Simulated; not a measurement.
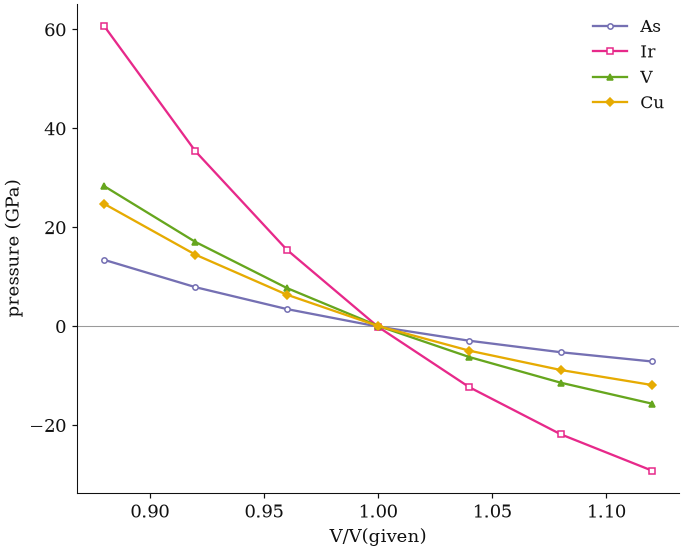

The plot gives the computed pressure against V/V(given), with one curve for each element, for As, Cu, Ir and V (all in space group P6_3/mmc (No. 194)).

How it was computed, with an electronic-structure code: plane-wave DFT, scalar-relativistic PAW made under PBE with cores redone for the functional, no dispersion; the given relaxed cell is scaled uniformly, energy at zero smearing counts from the unscaled cell, pressure at the given Fermi-Dirac smearing is positive in compression. Level: PBE, no spin polarisation.

- wave cutoff: 420 eV
- smearing width: 0.1 eV

Settings that differ: As: k mesh 14×14×4; Ir: k mesh 15×15×4; V: k mesh 15×15×4; Cu: k mesh 16×16×5; V(given) differs: As 19.30 Å³/atom, Ir 14.54 Å³/atom, V 13.87 Å³/atom, Cu 11.97 Å³/atom.

Q: Order the curves by fitted bulk modulus, smallest first.

A: As 81, Cu 140, V 175, Ir 347 GPa.

Q: For As: how does the pressure vary with V/V(given)?

A: It falls from 13.39 GPa at V/V(given) 0.88 to −7.16 GPa at 1.12, and changes sign near 1.00.

Q: For Ir: what does the pressure do across the range?

A: It falls from 60.66 GPa at V/V(given) 0.88 to −29.23 GPa at 1.12, and changes sign near 1.00.

Cost: 28 timed runs behind this (PBE equation of state; inputs of 4 atoms) needed 9.1 to 21 s of wall time each (median 13 s), on one thread of Intel Xeon Platinum 8259CL (Skylake/Cascade Lake). The hosts were shared, so the times are rough. The program was a development build.
